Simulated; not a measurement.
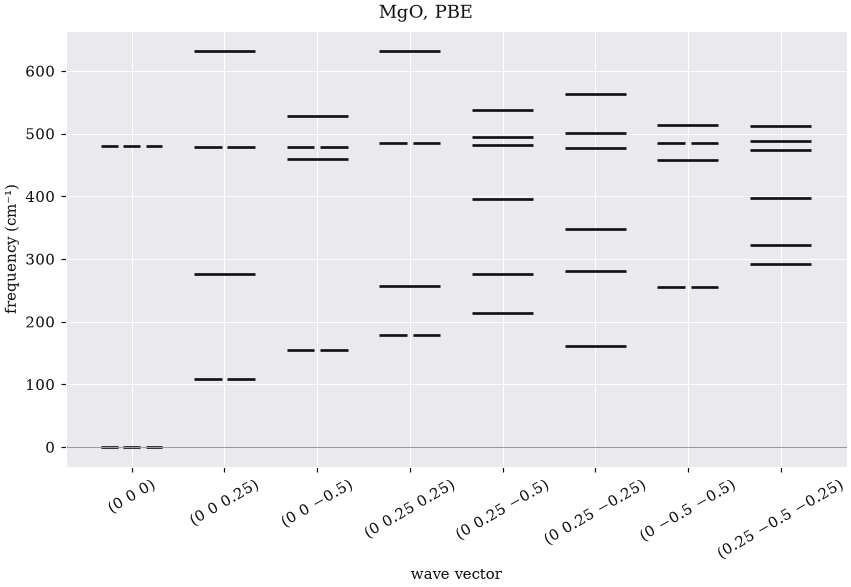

The picture above shows the phonon frequencies at several wave vectors (in fractions of the reciprocal vectors of the given cell) for MgO, space group F-43m (No. 216) (cell built by us, not taken from a database). Imaginary frequencies are drawn as negative.

Starting cell:
```yaml
crystal:
  lattice:
    - [0.00000, 2.30616, 2.30616]
    - [2.30616, 0.00000, 2.30616]
    - [2.30616, 2.30616, 0.00000]
  atoms:
    - { symbol: Mg, position: [0.50000, 0.50000, 0.50000] }
    - { symbol: O, position: [0.25000, 0.25000, 0.25000] }
```

Calculation: harmonic phonon frequencies at the irreducible points of a q mesh with atoms at rest in the given cell, q in fractions of the reciprocal cell vectors, no long-range term at q = 0, imaginary frequencies are negative, the first points where there are many; plane waves with PAW datasets. Level: PBE, no spin polarisation.

wave cutoff 420 eV; k mesh 8×8×8; occupations fixed; pressure 0 GPa; phonon method linear response; q mesh 4×4×4.

> Is the structure dynamically stable by these modes?

No frequency is imaginary, so the structure is stable to these displacements at the wave vectors computed.

> Where does the highest mode lie?

The highest mode among the wave vectors computed lies at 632.1 cm⁻¹, at (0 0 0.25) (at the zone centre itself the field of polar modes is left out).

Timing: the PBE phonon run behind this took 1.9 min (wall time) on one thread of Intel Xeon Platinum 8375C (Ice Lake), with a peak memory of 0.7 GiB. Launch command: `dft run input.yaml --threads 1 --pin off --max-ram 2560MiB --backend cpu --events-out ev --progress --plain --runs-dir out`. The host was shared, and the program was a development build.
